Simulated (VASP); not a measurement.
Consider Al2Cu.

Input file:

```
SYSTEM = Al2Cu
  ALGO = Normal
  EDIFF = 1E-7
  ENCUT = 520
  ISIF = 2
  ISMEAR = -1
  ISTART = 1
  LASPH = .TRUE.
  LCHARG = .TRUE.
  LELF = .TRUE.
  LMIXTAU = .TRUE.
  LREAL = .FALSE.
  LVHAR = .TRUE.
  LWAVE = .FALSE.
  METAGGA = R2SCAN
  NBANDS = 16
  NELM = 100
  PREC = Accurate
  SIGMA = 0.05
```

Command:

```sh
cat potpaw_PBE.64/Al/POTCAR potpaw_PBE.64/Cu/POTCAR > POTCAR
cp INCAR.step1 INCAR
mpirun -np 1 vasp_std > vasp.out
cp INCAR.step2 INCAR
mpirun -np 1 vasp_std > vasp.out
```

Below, planes, directions and counts refer to the conventional cell (a = 5.73 Å, b = 5.73 Å, c = 5.73 Å, α = 90.00°, β = 90.00°, γ = 90.00°).

Space group Fm-3m.

Theory: Kohn-Sham DFT of a periodic cell, r2SCAN, VASP PAW PBE potentials, recommended in VASP.

> Predict the valence pseudo-density and electron localisation function between the atoms.

Al–Cu (2.48 Å): ρ is about 0.32 e/Å³ halfway; the ELF peaks at about 0.70 between the atoms.

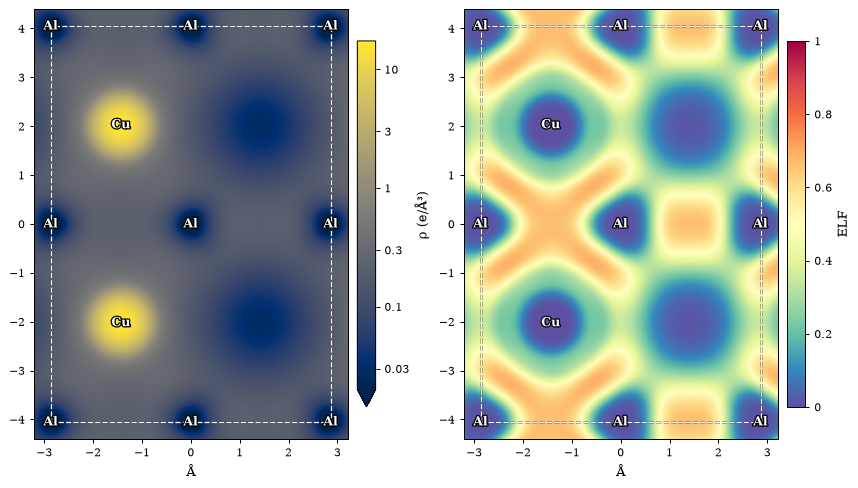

Computed valence pseudo-density and electron localisation function on the (101) plane of the conventional cell, in this order. 

In a PAW calculation such maps are meaningful between the atoms, not at the nuclei.

Time and hardware: the r2SCAN single point behind this (3 atoms in its input) took 2.3 min (wall time) on one MPI rank of Intel Xeon 6975P-C (Granite Rapids). The host was shared, so the time is rough.
